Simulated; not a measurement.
# WTe2: a failed or faulty run and its cure

System: WTe2 (6 atoms in the cell).
Method of the first run: DFT, r2SCAN, plane waves, PAW.

The structure is a generated one, with these elements put on the sites of a known structure type; it need not be a known phase. Text and figures count atoms from 1; the logs count them from 0 in places.

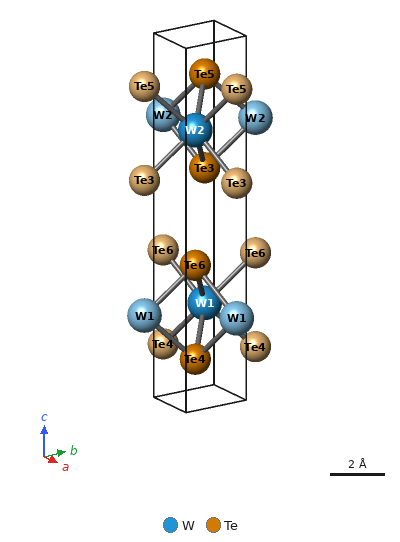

The structure as given in the input (ball-and-stick view of the cell of the calculation, seen slightly off an axis; neighbours outside the cell are drawn fainter; atoms are numbered from 1 in the order of the input). Near neighbours in the crystal (not all of them lie inside the picture): W has 6 Te at 2.68 Å; Te has 3 W at 2.68 Å.

## Input, the first run
```yaml
crystal:
  lattice:
    - [3.477045, 0.0, 0.0]
    - [-1.738522, 3.011214, 0.0]
    - [0.0, 0.0, 13.730195]
  atoms:
    - { symbol: W, position: [0.33333, 0.66667, 0.25] }
    - { symbol: W, position: [0.66666, 0.33333, 0.75] }
    - { symbol: Te, position: [0.33333, 0.66667, 0.6211] }
    - { symbol: Te, position: [0.66666, 0.33333, 0.1211] }
    - { symbol: Te, position: [0.33333, 0.66667, 0.8789] }
    - { symbol: Te, position: [0.66667, 0.33334, 0.3789] }
  symmetry: { tolerance: 0.0003 }
kpoints:
  mp_grid: { grid: [6, 6, 2], shift: [0, 0, 0] }
magnetization:
  spin_polarized: false
scf:
  max_iter: 100
hamiltonian:
  pseudopotentials: { kind: paw }
  xc: r2scan
basis:
  ecutwfc: 500
output:
  forces: true
  stress: true
  eigenvalues: true
```

Command:
```bash
dft run input.yaml --threads 1 --pin off --max-ram 2560MiB --backend cpu --events-out ev --progress --plain --runs-dir out
```

Hardware: 1 CPU thread, shared host.

## Output (the first run)
```
Error: YAML parse error: `scf.occupations.method` is required: fixed only where the cell keeps a band gap throughout the run, explicit beside scf.occupations.values (under evaluate: without them), else a smearing such as fermi_dirac (scf.occupations.width is optional; its entry in the input reference gives the default)
```

What went wrong, and how is the input to be mended?

A setting was made wrong on purpose: no occupation method (`scf.occupations`). The program refused the input: “YAML parse error: `scf.occupations.method` is required: fixed only where the cell keeps a band gap throughout the run, explicit beside scf.occupations.values (under evaluate: without them), else a smearing such as fermi_dirac (scf.occupations.width is optional; its entry in the input reference gives the default)”

A run of the same system that converges differs from this input as follows (lines with − go, lines with + come):
```diff
-  max_iter: 100
+  occupations: { method: cold, width: 0.0979 }
```

## Output, shortened to warnings, some set-up lines, iterations and results (the second run)
```
Warning: the atoms were moved onto the symmetric positions of the space group found under crystal.symmetry.tolerance 3.0e-4 (fractional; no operation is sought that the atoms, as they stand in a round, miss by more than twice it, and no atom is moved by as much as it), and the run uses the moved positions. Before a round's move an operation carried an atom to 4.06e-5 Å from where it should land, …
Basis set: ecut = 500 eV, 3639 PW (Γ), exchange–correlation on 108×108×432 points (64 copies of the dense FFT grid, shifted against one another)
Symmetry: 24 space group operations
k-points: 14 of 72
Initial density: superposition of atomic densities (neutral atoms: chi_scale 0, normalization atom), corrected by the library's trained network
[...]
SCF iter   1: F=—  HF=-48773.970578 eV  |F-HF|=—  |Δ(HF+E_count)|=         —  Δρ=5.44e-3  dr2=2.09e-2  dr2_τ=9.24e-2  ethr=1.77e-3  ⟨swp⟩=7.6  Hψ=3433  notcnv=0
SCF iter   2: F=—  HF=-48774.101928 eV  |F-HF|=—  |Δ(HF+E_count)|=   1.31e-1  S|Δr|=    0.00e0  Δρ=3.35e-3  dr2=1.06e-2  dr2_τ=7.16e-4  ethr=2.28e-5  ⟨swp⟩=2.0  Hψ=1619  …
SCF iter   3: F=—  HF=-48774.108763 eV  |F-HF|=—  |Δ(HF+E_count)|=   6.84e-3  S|Δr|=    0.00e0  Δρ=1.83e-3  dr2=1.93e-3  dr2_τ=2.65e-4  ethr=1.15e-5  ⟨swp⟩=2.0  Hψ=929  …
SCF iter   4: F=—  HF=-48774.111549 eV  |F-HF|=—  |Δ(HF+E_count)|=   2.79e-3  S|Δr|=    0.00e0  Δρ=7.43e-4  dr2=4.20e-4  dr2_τ=2.91e-5  ethr=2.10e-6  ⟨swp⟩=2.0  Hψ=997  …
SCF iter   5: F=—  HF=-48774.111954 eV  |F-HF|=—  |Δ(HF+E_count)|=   4.06e-4  S|Δr|=    0.00e0  Δρ=1.43e-4  dr2=1.83e-5  dr2_τ=1.85e-6  ethr=4.57e-7  ⟨swp⟩=3.0  Hψ=1414  …
SCF iter   6: F=—  HF=-48774.112030 eV  |F-HF|=—  |Δ(HF+E_count)|=   7.61e-5  S|Δr|=    0.00e0  Δρ=3.21e-5  dr2=2.10e-6  dr2_τ=4.80e-8  ethr=1.99e-8  ⟨swp⟩=2.0  Hψ=997  …
SCF iter   7: F=-48774.112031 eV  HF=-48774.112031 eV  |F-HF|=1.78e-8  |Δ(HF+E_count)|=   8.08e-7  S|Δr|=    0.00e0  Δρ=3.93e-6  dr2=2.24e-8  dr2_τ=8.41e-10  ethr=1.09e-10  …
SCF 1 converged in 7 iterations: F = -48774.112031 eV  dr2 = 2.24e-8
SCF converged after 7 iterations
Stability not checked: this state was not tested for a lower state beside it, because cold or Methfessel-Paxton smearing, or corrected tetrahedra, fill the levels in a way that the test cannot read (fill_not_monotonic; see scf.lower_state_search)
Free energy (F): -48774.112031 eV
Harris-Foulkes:  -48774.112031 eV  (|F-HF|=1.78e-8)
Internal energy: -48774.112031 eV  (E = F + TS)
E sigma→0 (E₀):  -48774.112031 eV
Fermi energy:    14.220627 eV
Step filling:    the computed levels leave a gap of 1.0249 eV = 10.5 smearing widths at the electron count; against every level under it full and every level over it empty, smearing changes F+E_penalty+E_count by +2.69e-14 meV and its σ→0 estimate by -1.56e-12 meV
--- Per-component energies (eV) ---
  E_band       = -1217.429557
  E_kinetic    = 1636.400529
  E_local      = -6798.026272  (includes V_loc(G=0)·N_el)
  E_nonlocal   = -1234.488485
  E_hartree    = 3967.085600
  E_xc         = -963.283720
  E_vxc        = -972.707042  (∫ρ·V_xc dr)
  E_paw        = -35935.458468  (= ΣΔE_a)
  E_vpaw       = -1836.984102  (= ΣTr[D̂ρ^β])
  E_aug_tail   = -0.000255  (compensation charges beyond the density's cutoff)
  E_vtau       = 54.198859  (kinetic-family band-sum trace: ∫τ·v_τ [+ j·A + Jᵃ·Aᵃ] dr)
  E_ewald      = -9446.304484
  E_core_change = -0.036476  (= ΣΔE_core)
  E_smearing   = 0.000000  (= −TS)
  E_closure    = 0.000000  (closes the sum)
  Σ components = -48774.112031   (vs F -48774.112031, Δ=0.00e0)
--- Forces (eV/Å), atoms counted from 1 ---
  atom   1  W      0.00000000     0.00000000     0.00000000
  atom   2  W      0.00000000    -0.00000000     0.00000000
  atom   3  Te     0.00000000     0.00000000    -0.76258151
  atom   4  Te    -0.00000000    -0.00000000    -0.76258151
  atom   5  Te     0.00000000     0.00000000     0.76258151
  atom   6  Te    -0.00000000    -0.00000000     0.76258151
  max |Σ_I F_I| component: 1.11e-16 eV/Å
--- Stress (GPa, compression-positive) ---
        7.512288       0.000000       0.000000
        0.000000       7.512288       0.000000
        0.000000       0.000000       9.412853
  P = ⅓ Tr σ = 8.1458 GPa (81.458 kbar)
```

## The two runs side by side

```tsv
quantity	the first run	the second run
outcome	refused	converged
free energy per atom (eV)	–	−8129.0187
gap on the mesh (eV)	–	1.02
pressure (GPa)	–	8.15
volume per atom (Å³)	–	23.96
largest force (eV/Å)	–	0.763
SCF iterations	–	7
irreducible k-points	–	14
plane waves at Γ	–	3639
```

Notes on the second run: The program warns: the structure was made exactly symmetric. Spin–orbit coupling is left out, which matters for W. The cell is under a pressure of 8.1 GPa at this level, so it is not at its volume of zero pressure.
